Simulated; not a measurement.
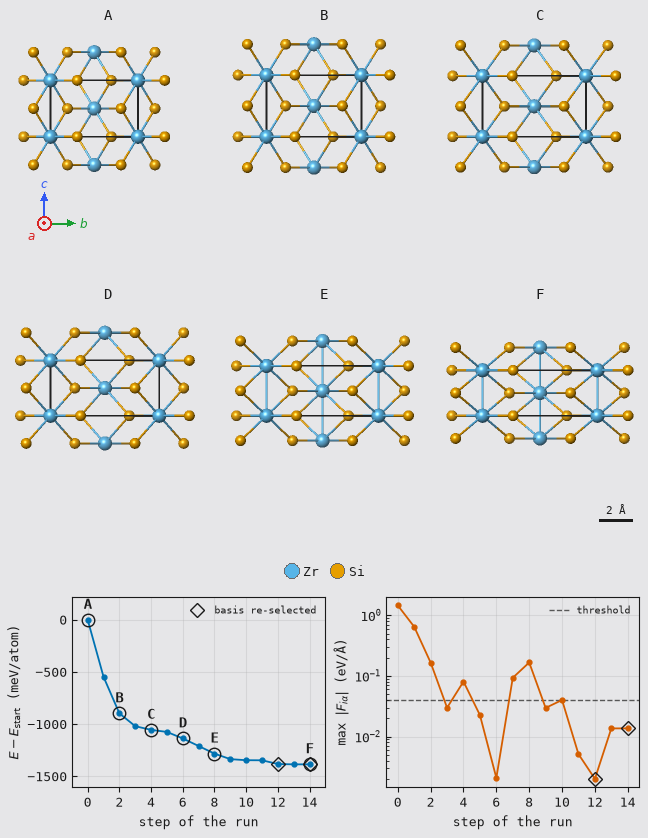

Frames of a relaxation of a crystal of ZrSi2 (built on the rutile_136 type) (coarse preliminary run), marked on the history of the run. A ball-and-stick model of the cell of the calculation, seen along the a axis.

Case: rutile type (P4_2/mnm, No. 136).

The calculation used DFT PBE, scalar-relativistic, plane waves, PAW. (plane-wave cutoff 420 eV; k-point mesh 4 × 4 × 6; occupations gaussian; smearing width 0.1 eV; no spin polarisation; cell and atoms relaxed; force threshold 0.04 eV/Å; at most 70 steps)

Q: What happens along the run?

A: The energy falls by 1384 meV per atom in 12 accepted moves (14 points after the start). The largest force component goes from 1.5 to 0.014 eV/Å. Pressure: 48.29 GPa at the start and 0.15 GPa at the end. At 2 points the geometry stayed and the basis and grid were re-selected for the new cell (energy shift of 35.8 meV per atom at most each time). The largest moves relative to the cell, 0.40 Å, are those of Si atoms. Zr stays in place. The volume changes by +39.2 %, with a = b 5.436 → 7.142 Å (+31.4 %), c 3.501 → 2.825 Å (−19.3 %). Among the contacts that change: Si–Si 2.983 → 4.725 Å, Si–Si 3.501 → 2.825 Å, Zr–Zr 3.501 → 2.825 Å, Si–Zr 2.300 → 2.753 Å. Bond angles that change, for instance: Si–Zr–Si 80.9° → 118.3°, Si–Zr–Si 99.1° → 61.7°, Zr–Si–Zr 99.1° → 61.7°. The space group stays P4_2/mnm (No. 136). Energy changes below include the shifts from bases selected anew. From step 0 to 2: Si atoms move most (0.06 Å), volume +28.8 %, energy −896 meV per atom. From step 2 to 4: Si atoms move most (0.10 Å), volume +17.2 %, energy −158 meV per atom. From step 4 to 6: Si atoms move most (0.12 Å), volume +0.4 %, energy −82.3 meV per atom. From step 6 to 8: Si atoms move most (0.08 Å), volume −4.5 %, energy −145 meV per atom. From step 8 to 14: Si atoms move most (0.02 Å), volume −3.9 %, energy −103 meV per atom.

The PBE cell relaxation behind this (6 atoms in its input) took 79 s of wall time on one thread of Arm Neoverse V1, with a peak memory of 0.41 GiB. Launch command: `dft run input.yaml --threads 1 --pin off --max-ram 2560MiB --backend cpu --events-out ev --progress --plain --runs-dir out`. The host was shared, so the time is rough. The program was a development build.
